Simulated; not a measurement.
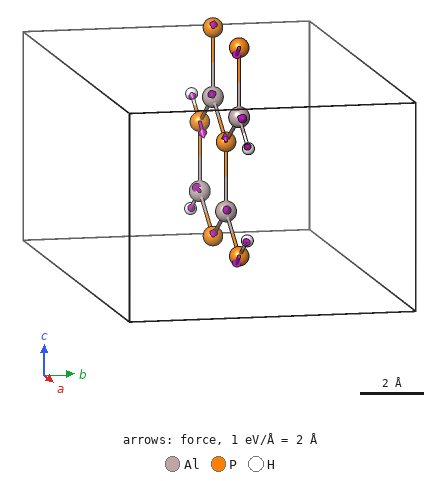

Starting geometry of a wire of composition AlPH with the computed forces as purple arrows. A ball-and-stick model of the cell of the calculation, with the vacuum cut short, seen slightly off an axis.

Case: armchair ribbon, 4 formula units a period, edges capped with H.

The calculation used DFT PBE, scalar-relativistic, plane waves, PAW. Set-up: plane-wave cutoff 420 eV; k-point mesh 1 × 1 × 5; occupations gaussian; smearing width 0.05 eV; no spin polarisation; cell relaxed at fixed a, b, alpha, beta, gamma; force threshold 0.02 eV/Å; at most 45 steps.

Is this structure relaxed? If not, where do the atoms go?

Answer. It isn't relaxed: the largest force vector, on Al atoms, is 0.39 eV/Å. The final displacements have little in common with the starting forces (cosine between the two patterns 0.17). Over 23 accepted moves (27 points after the start) the energy falls by 0.761 eV per cell of the calculation. The largest force component goes from 0.38 to 0.0082 eV/Å. The line search rejected the trial steps at points 6, 13, 21 of the run, counted from 0. The SCF was repeated once at an unchanged geometry on a basis and grid sized afresh for the cell, which shifted the energy by 4.1 meV per cell of the calculation at most. The largest moves relative to the structure's centre, 1.43 Å, are those of P atoms. Largest moves by element: P 1.43 Å, H 1.20 Å, Al 0.59 Å. Along the periodic axis the drawn cell goes c 6.823 → 6.228 Å (−8.7 %). Some distances before and after: Al–P 2.274 → 2.320 Å, H–P 1.420 → 1.431 Å, Al–H 1.600 → 1.592 Å. Among the angles between lasting bonds that change: Al–P–Al 120.0° → 97.5°, Al–P–H 120.0° → 97.8°, Al–P–Al 120.0° → 98.9°. Cost: 62 s on 4 threads of AMD EPYC 9R45 96-Core Processor (Zen 5), on a shared host, peak memory 1.1 GiB.
